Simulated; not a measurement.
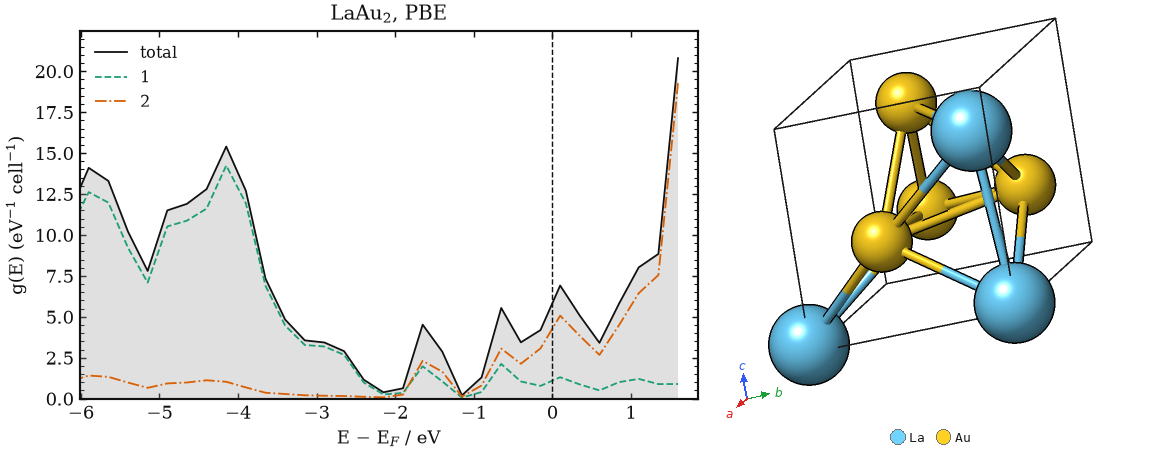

Density of states, beside the structure. Energies are counted from the Fermi level. The partial curves are projected on Löwdin-orthogonalised atomic shells.

Structure: LaAu2, space group P1 (No. 1), 6 atoms in the cell.

Computed with an electronic-structure code: DFT with PBE, PAW plane waves, no spin polarisation, 4×4×4 k mesh, 420 eV cutoff, Fermi-Dirac smearing of 0.1 eV.

Question: The numbered curves are projections. Which is which? The candidates: Au, La.

Answer: 1 is Au; 2 is La.

Question: Metal or insulator, and how many states lie at the Fermi level?

Answer: It is a metal. The density of states at the Fermi level is about 5.6 per eV and cell (mean within 0.25 eV), or 0.93 per atom.

The structure was built from a prototype or by substitution, so it need not be a known phase. The atoms aren't at rest in this cell (largest force 2.0 eV/Å), so the relaxed material can differ. The cell is at 16 GPa in this functional. Spin-orbit coupling is left out, which matters for Au.

The run behind this (6 atoms in its input) took 75 s of wall time on one thread (processor not recorded). The program was a development build.
